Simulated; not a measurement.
## AlAs: geometry relaxation

AlAs (F-43m, 2 atoms in the cell), computed with DFT, r2SCAN, PAW with the program's default frozen-core files, scalar-relativistic, no spin polarisation.

The structure was built on a prototype by a generator; it need not be a known phase. It belongs to a series of runs on one base structure; here: cell relaxed at zero pressure. Figures and captions count atoms from 1; the log counts them from 0 in places.

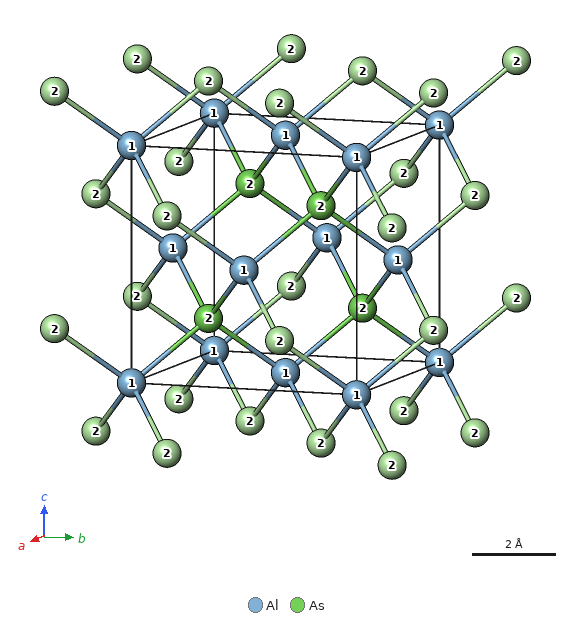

The input geometry (ball-and-stick view of the cell 4 times as large as that of the calculation, set on its symmetry axes, seen slightly off an axis; neighbours outside the cell are drawn fainter; atoms are numbered from 1 in the order of the input). An atom can appear more than once, as a periodic image.

### Summary

```json
{"quantity": "outcome", "value": "converged"}
{"quantity": "space group (tolerance 0.01 Å)", "value": "F-43m (216)"}
{"quantity": "electrons treated", "value": "18"}
{"quantity": "free energy", "value": "−5406.2445 eV"}
{"quantity": "Fermi energy", "value": "7.016 eV"}
{"quantity": "pressure", "value": "0.01 GPa"}
{"quantity": "final volume", "value": "45.76 Å³"}
{"quantity": "largest force (length of the vector) at the end", "value": "under 0.001 eV/Å"}
{"quantity": "final cell", "value": "a = 4.015 Å, b = 4.015 Å, c = 4.015 Å, α = 60.00°, β = 60.00°, γ = 60.00°"}
{"quantity": "hardware", "value": "1 thread of Arm Neoverse V1, 112 GiB of memory available, shared host"}
{"quantity": "wall time", "value": "23 s"}
{"quantity": "peak memory", "value": "0.47 GiB"}
```

### The input
```yaml
crystal:
  lattice:
    - [0.0, 2.892969766, 2.892969766]
    - [2.892969766, 0.0, 2.892969766]
    - [2.892969766, 2.892969766, 0.0]
  atoms:
    - { symbol: Al, position: [0.0, 0.0, 0.0] }
    - { symbol: As, position: [0.25, 0.25, 0.25] }
kpoints:
  mp_grid: { grid: [11, 11, 11] }
scf:
  occupations: { method: fermi_dirac, width: 0.08 }
hamiltonian:
  xc: r2scan
  pseudopotentials: { kind: paw }
output:
  forces: true
  stress: true
relax:
  f_tol: 0.005
  max_steps: 40
  cell: {}
```

Launched with:
```bash
dft run input.yaml --threads 1 --pin off --max-ram 2048MiB --backend cpu --events-out ev --progress --plain --runs-dir out
```

### The program's output
```
Engine: dft, aarch64-unknown-linux-gnu
Pseudopotentials: kind: paw
Pseudopotential: Al, paw, valence charge 3, recommended cutoff 500 eV (meta_gga), Al.paw
Pseudopotential: As, paw, valence charge 15, recommended cutoff 500 eV (meta_gga), As.paw
Functional definition: r2SCAN
  parameter k0 = 0.174
  parameter k1 = 0.065
  parameter a1 = 4.9479
  exchange = r2scan_x(k0 = k0, k1 = k1, a1 = a1)
  correlation = r2scan_c
Crystal: 2 atoms, lattice volume = 48.424 Å³
Basis set: ecut = 500 eV, 1243 PW (Γ), exchange–correlation on 120×120×120 points (64 copies of the dense FFT grid, shifted against one another)
Bands: 13, of which v1, the nominal top of the filled ones, is band 9 counted from 1 (8 counted from 0)
Symmetry: 24 space group operations
Space group: F-43m (ITA 216), of the structure as read, at distance tolerance 3.6e-5 Å
k-points: 56 of 1331 (time reversal used)
Non-local potential: Al, projectors of the file, l = 0: 2, l = 1: 2, l = 2: 1
Non-local potential: As, projectors of the file, l = 0: 2, l = 1: 2, l = 2: 3, l = 3: 1
PAW form: soft (Blöchl's): semilocal exchange-correlation on the pseudo side does not see the compensation charge
PAW frozen core: Al, regenerated for the run's functional (the file was generated under x = pbe(κ = 0.804, μ = 0.2195149727645171), c = pbe(β = 0.06672455060314922))
PAW frozen core: As, regenerated for the run's functional (the file was generated under x = pbe(κ = 0.804, μ = 0.2195149727645171), c = pbe(β = 0.06672455060314922))
PAW one-centre angular grid: Al, 302 points (default); XC on 160 Gauss nodes
PAW one-centre angular grid: As, 590 points (default); XC on 160 Gauss nodes
Initial density: superposition of atomic densities (neutral atoms: chi_scale 0, normalization atom), corrected by the library's trained network
Initial wavefunctions: pseudopotential atomic-orbital guess
Functional: x = r2scan, c = r2scan; τ floored in thin density (d = 2e-4 eV/Å³)
SCF iter   1: F=—  HF=-5406.194947 eV  |F-HF|=—  |Δ(HF+E_count)|=         —  Δρ=3.06e-3  dr2=9.30e-3  dr2_τ=7.17e-3  ethr=1.77e-3  ⟨swp⟩=5.3  Hψ=4385  notcnv=0
preconditioner: auto → none  [insulator: Δε(μ)=1.932 eV  Ē_g=10.239 eV  σ=0.080 eV  W_gap=1.00  n_scr=14 (ndim 8)  ℏωp=15.1 eV  f_vac=0.012  D(μ)=0.00/eV (n_scr^D=0)  ε∞_Penn≈3.2]
SCF iter   2: F=—  HF=-5406.211387 eV  |F-HF|=—  |Δ(HF+E_count)|=   1.64e-2  Δρ=1.44e-3  dr2=1.07e-3  dr2_τ=2.74e-5  ethr=5.16e-5  ⟨swp⟩=2.0  Hψ=1904  notcnv=0
SCF iter   3: F=—  HF=-5406.211291 eV  |F-HF|=—  |Δ(HF+E_count)|=   9.59e-5  Δρ=6.63e-4  dr2=1.76e-4  dr2_τ=2.49e-6  ethr=5.96e-6  ⟨swp⟩=2.1  Hψ=1235  notcnv=0
SCF iter   4: F=—  HF=-5406.211326 eV  |F-HF|=—  |Δ(HF+E_count)|=   3.53e-5  Δρ=1.11e-4  dr2=3.51e-6  dr2_τ=5.17e-8  ethr=9.78e-7  ⟨swp⟩=2.0  Hψ=896  notcnv=0
SCF iter   5: F=—  HF=-5406.211329 eV  |F-HF|=—  |Δ(HF+E_count)|=   2.38e-6  Δρ=1.75e-5  dr2=1.32e-7  dr2_τ=7.43e-10  ethr=1.95e-8  ⟨swp⟩=2.9  Hψ=1299  notcnv=0
SCF iter   6: F=-5406.211329 eV  HF=-5406.211329 eV  |F-HF|=8.66e-9  |Δ(HF+E_count)|=   5.12e-8  Δρ=5.43e-6  dr2=7.73e-9  dr2_τ=1.89e-10  ethr=5.56e-10  ⟨swp⟩=4.0  Hψ=2198  notcnv=0
SCF 1 converged in 6 iterations: F = -5406.211329 eV  dr2 = 7.73e-9
  greatest PAW one-centre occupation: 0.999 electrons in one spin orbital (limit 2), on the As atom at site 1 (counted from 0), in its partial waves of l = 2
relax step   1: F+E_penalty+E_count = -5406.21132879 eV  Δ(F+E_penalty+E_count) = +0.000e0 eV  max|allowed force component| = 9.714e-17 eV/Å  Δτ_max = 0.0000 Å  P = -3.804 GPa  Ω = 48.424 Å³  (6 SCF iters, dr2 threshold 1.00e-7 eV, accepted)
Crystal: 2 atoms, lattice volume = 45.757 Å³
Basis set: ecut = 500 eV, 1211 PW (Γ), exchange–correlation on 120×120×120 points (64 copies of the dense FFT grid, shifted against one another)
Initial density: handed on by an earlier stage of this run
Initial wavefunctions: those handed on with the density
iter 1 solved again at ethr=1.99e-5 eV; its pass at ethr=3.10e-3 eV (dr2=3.58e-3 eV) is discarded
SCF iter   1: F=—  HF=-5406.235263 eV  |F-HF|=—  |Δ(HF+E_count)|=         —  Δρ=2.18e-3  dr2=3.57e-3  dr2_τ=2.34e-3  ethr=1.99e-5  ⟨swp⟩=1.0  Hψ=5030  notcnv=0
preconditioner: auto → none  [insulator: Δε(μ)=1.846 eV  Ē_g=10.540 eV  σ=0.080 eV  W_gap=1.00  n_scr=14 (ndim 8)  ℏωp=15.5 eV  f_vac=0.001  D(μ)=0.00/eV (n_scr^D=0)  ε∞_Penn≈3.2]
SCF iter   2: F=—  HF=-5406.244574 eV  |F-HF|=—  |Δ(HF+E_count)|=   9.31e-3  Δρ=1.20e-3  dr2=7.81e-4  dr2_τ=8.55e-6  ethr=1.98e-5  ⟨swp⟩=2.0  Hψ=1171  notcnv=0
SCF iter   3: F=—  HF=-5406.244714 eV  |F-HF|=—  |Δ(HF+E_count)|=   1.41e-4  Δρ=1.75e-4  dr2=1.91e-5  dr2_τ=8.25e-7  ethr=4.34e-6  ⟨swp⟩=3.0  Hψ=1232  notcnv=0
SCF iter   4: F=—  HF=-5406.244691 eV  |F-HF|=—  |Δ(HF+E_count)|=   2.36e-5  Δρ=7.75e-5  dr2=2.71e-6  dr2_τ=3.45e-8  ethr=1.06e-7  ⟨swp⟩=2.0  Hψ=1232  notcnv=0
SCF iter   5: F=—  HF=-5406.244691 eV  |F-HF|=—  |Δ(HF+E_count)|=   2.68e-7  Δρ=2.44e-5  dr2=2.69e-7  dr2_τ=3.52e-9  ethr=1.50e-8  ⟨swp⟩=2.0  Hψ=939  notcnv=0
SCF iter   6: F=-5406.244691 eV  HF=-5406.244691 eV  |F-HF|=2.38e-8  |Δ(HF+E_count)|=   1.73e-7  Δρ=8.69e-6  dr2=3.08e-8  dr2_τ=4.26e-10  ethr=1.11e-9  ⟨swp⟩=4.0  Hψ=2180  notcnv=0
SCF 2 converged in 6 iterations: F = -5406.244691 eV  dr2 = 3.08e-8
relax step   2: F+E_penalty+E_count = -5406.24469070 eV  Δ(F+E_penalty+E_count) = -3.336e-2 eV  max|allowed force component| = 3.262e-17 eV/Å  Δτ_max = 0.0000 Å  P = +0.010 GPa  Ω = 45.757 Å³  energy of the carried Pulay correction = +1.537e-4 eV  (6 SCF iters, dr2 threshold 2.00e-7 eV, accepted)
Initial wavefunctions: pseudopotential atomic-orbital guess (no wavefunctions were taken with the density)
iter 1 solved again at ethr=6.04e-8 eV; its pass at ethr=3.10e-3 eV (dr2=1.09e-5 eV) is discarded
SCF iter   1: F=—  HF=-5406.244539 eV  |F-HF|=—  |Δ(HF+E_count)|=         —  Δρ=2.13e-5  dr2=4.98e-8  dr2_τ=6.38e-8  ethr=6.04e-8  ⟨swp⟩=2.5  Hψ=6188  notcnv=0
preconditioner: auto → none  [insulator: Δε(μ)=1.861 eV  Ē_g=10.519 eV  σ=0.080 eV  W_gap=1.00  n_scr=14 (ndim 8)  ℏωp=15.5 eV  f_vac=0.006  D(μ)=0.00/eV (n_scr^D=0)  ε∞_Penn≈3.2]
SCF iter   2: F=—  HF=-5406.244539 eV  |F-HF|=—  |Δ(HF+E_count)|=   2.91e-7  Δρ=1.12e-5  dr2=1.43e-8  dr2_τ=2.49e-9  ethr=2.76e-10  ⟨swp⟩=2.0  Hψ=1232  notcnv=0
SCF iter   3: F=—  HF=-5406.244539 eV  |F-HF|=—  |Δ(HF+E_count)|=   6.73e-8  Δρ=2.06e-6  dr2=9.37e-10  dr2_τ=9.17e-11  ethr=7.94e-11  ⟨swp⟩=2.0  Hψ=952  notcnv=0
SCF iter   4: F=-5406.244539 eV  HF=-5406.244539 eV  |F-HF|=1.82e-11  |Δ(HF+E_count)|=   2.18e-9  Δρ=2.44e-7  dr2=1.46e-11  dr2_τ=8.38e-13  ethr=1.00e-12  ⟨swp⟩=4.5  Hψ=3465  notcnv=0
SCF 3 converged in 4 iterations: F = -5406.244539 eV  dr2 = 1.46e-11
relax step   3: F+E_penalty+E_count = -5406.24453867 eV  Δ(F+E_penalty+E_count) = +1.520e-4 eV  max|allowed force component| = 5.833e-17 eV/Å  Δτ_max = 0.0000 Å  P = +0.010 GPa  Ω = 45.757 Å³  stress off target by 9.82e-3 GPa  SCF on the basis re-selected at this cell (its energy is not comparable with the rows above)  (4 SCF iters)
```

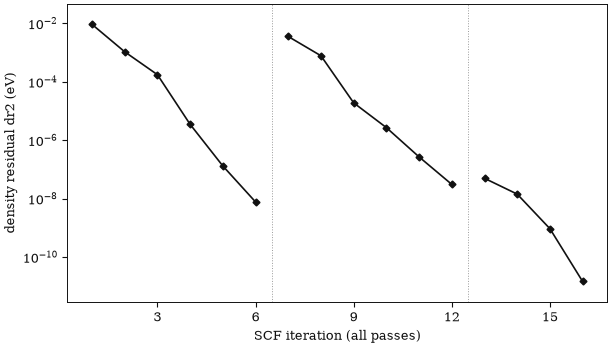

Convergence of the self-consistent field: density residual dr2 against the SCF iteration. The dotted lines part the SCF passes of the relaxation: geometry steps, rejected trials and re-solves on a re-selected basis. The passes take 6, 6 and 4 iterations.

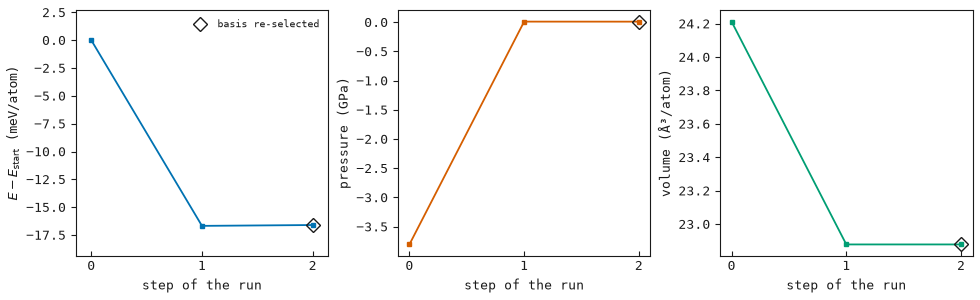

Progress of the relaxation, step by step (the first geometry is step 0 here and step 1 in the log).

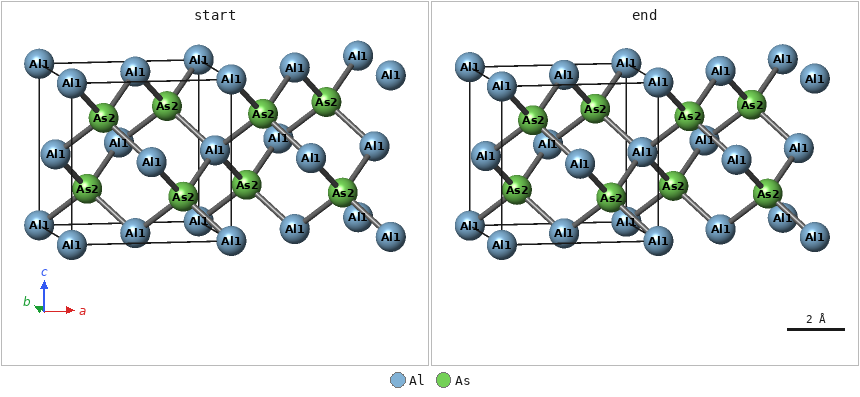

Before (left) and after (right) the relaxation, at one scale (ball-and-stick view of the cell 4 times as large as that of the calculation, set on its symmetry axes, repeated 2 × 1 × 1, seen slightly off an axis). No atom moves by more than 0.005 Å relative to the cell. Cell: a = b = c 5.786 → 5.678 Å (−1.9 %). Volume −5.5 %. Among the contacts that change: Al1–As2 2.505 → 2.459 Å. The space group stays F-43m (No. 216). The energy falls by 16.7 meV per atom in 1 geometry step. All forces vanish by symmetry, so only the cell relaxes. The pressure goes from −3.80 to 0.01 GPa. A last SCF at the same geometry on a re-selected plane-wave basis shifts the energy by +0.1 meV per atom. (Atoms are counted from 1 in the order of the input.)

```
basis re-selected at this cell: Δ(F+E_penalty+E_count) = +1.520e-4 eV, ΔP = -0.001 GPa vs the last step (what re-selecting the basis moved, of the pressure what is left beyond the Pulay correction that the steps carried, after the strain that the cell walked since its last selection, with what the two solves' SCF thresholds leave and, on support functions, any second-order correction that the steps lacked; it is no measure of the basis error at this ecutwfc). This SCF's stress stands 9.82e-3 GPa from its target on what of the cell is left free (relax.cell.stress_tol is 5.00e-2 GPa) and its largest allowed force component is 5.83e-17 eV/Å (relax.f_tol is 5.00e-3 eV/Å): within both
SCF converged after 4 iterations
Free energy (F): -5406.244539 eV
Harris-Foulkes:  -5406.244539 eV  (|F-HF|=1.82e-11)
Internal energy: -5406.244538 eV  (E = F + TS)
E sigma→0 (E₀):  -5406.244539 eV
Entropy (-TS):   -0.000000 eV (-0.000 meV/atom)
Fermi energy:    7.016244 eV
--- Per-component energies (eV) ---
  E_band       = -278.705964
  E_kinetic    = 126.837861
  E_local      = -2122.639987  (includes V_loc(G=0)·N_el)
  E_nonlocal   = -660.211310
  E_hartree    = 1135.768326
  E_xc         = -111.231251
  E_vxc        = -115.691180  (∫ρ·V_xc dr)
  E_paw        = -2321.244708  (= ΣΔE_a)
  E_vpaw       = 215.914716  (= ΣTr[D̂ρ^β])
  E_aug_tail   = -0.000007  (compensation charges beyond the density's cutoff)
  E_vtau       = 5.547153  (kinetic-family band-sum trace: ∫τ·v_τ [+ j·A + Jᵃ·Aᵃ] dr)
  E_ewald      = -1452.005947
  E_core_change = -1.517516  (= ΣΔE_core)
  E_smearing   = -0.000000  (= −TS)
  E_closure    = -0.000000  (closes the sum)
  Σ components = -5406.244539   (vs F -5406.244539, Δ=0.00e0)
--- Forces (eV/Å), atoms counted from 1 ---
  atom   1  Al     0.00000000    -0.00000000    -0.00000000
  atom   2  As    -0.00000000    -0.00000000     0.00000000
  max |Σ_I F_I| component: 1.15e-16 eV/Å
--- Stress (GPa, compression-positive) ---
        0.009818      -0.000000       0.000000
        0.000000       0.009818       0.000000
        0.000000       0.000000       0.009818
  P = ⅓ Tr σ = 0.0098 GPa (0.098 kbar)
--- Relaxed structure (2 steps of the walk, 2 accepted, 1 SCFs on fresh bases) ---
  F+E_penalty+E_count = -5406.24453867 eV   max|allowed force component| = 5.833e-17 eV/Å   (the final SCF, on the basis selected at the relaxed cell)
  cell:  # Å, volume = 45.7565 Å³
    - [7.897826650988163e-34, 2.838840700788496, 2.838840700788496]
    - [2.838840700788496, 4.509404249112597e-33, 2.838840700788496]
    - [2.838840700788496, 2.838840700788496, 4.432973668619163e-33]
  atoms:
    - { symbol: Al, position: [-5.242605190796688e-34, 6.629537780954541e-34, 5.7973782268598295e-34] }
    - { symbol: As, position: [0.25, 0.25, 0.25] }
```

### Trajectory as extended XYZ (Å, eV, eV/Å), 3 frames, from step=1 to step=3
```
2
Lattice="0.0000 2.8930 2.8930 2.8930 0.0000 2.8930 2.8930 2.8930 0.0000" Properties=species:S:1:pos:R:3:forces:R:3 step=1 energy=-5406.21133 pressure_GPa=-3.80
Al    0.0000    0.0000    0.0000    0.0000   0.0000   0.0000
As    1.4465    1.4465    1.4465    0.0000   0.0000   0.0000
2
Lattice="0.0000 2.8388 2.8388 2.8388 0.0000 2.8388 2.8388 2.8388 0.0000" Properties=species:S:1:pos:R:3:forces:R:3 step=2 energy=-5406.24469 pressure_GPa=0.01
Al    0.0000    0.0000    0.0000    0.0000   0.0000   0.0000
As    1.4194    1.4194    1.4194    0.0000   0.0000   0.0000
2
Lattice="0.0000 2.8388 2.8388 2.8388 0.0000 2.8388 2.8388 2.8388 0.0000" Properties=species:S:1:pos:R:3:forces:R:3 step=3 energy=-5406.24454 pressure_GPa=0.01
Al    0.0000    0.0000    0.0000    0.0000   0.0000   0.0000
As    1.4194    1.4194    1.4194    0.0000   0.0000   0.0000
```
